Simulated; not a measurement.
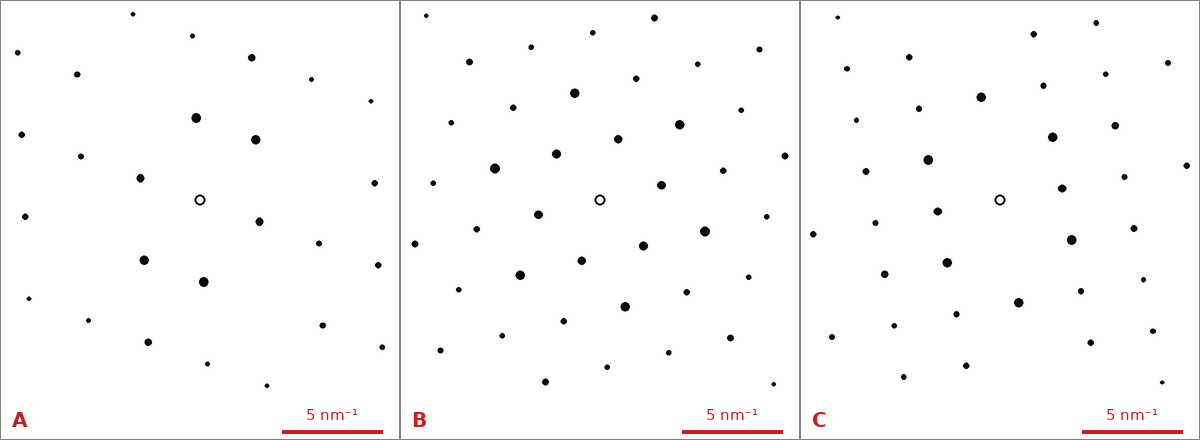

Kinematic zone-axis patterns, calculated for 200 keV electrons with B = 0.5 Å².

All three come from Se, space group P6_3/mmc (No. 194), a = 3.65 Å, c = 3.83 Å (hexagonal axes). Structure: the input geometry of an electronic-structure calculation (not necessarily at equilibrium); the starting structure was generated, so it need not be a known form of this composition.

Q: Assign the zone axes [001], [100], [101] to A, B and C.

A: A is [101]: centred rectangular net of 0 1 0 at d = 3.16 Å and 1 0 -1 at d = 2.44 Å, at 67.3°. B is [001]: hexagonal net of 1 -1 0 at d = 3.16 Å and 1 0 0 at d = 3.16 Å, at 60.0°. C is [100]: rectangular net of 0 0 1 (itself extinct) at d = 3.83 Å and 0 1 0 at d = 3.16 Å, at 90.0°.

Cost: the calculation behind this (2 atoms in its input) took 31 s of wall time on one thread of Intel Xeon Platinum 8259CL (Skylake/Cascade Lake). The host was shared, and the program was a development build.
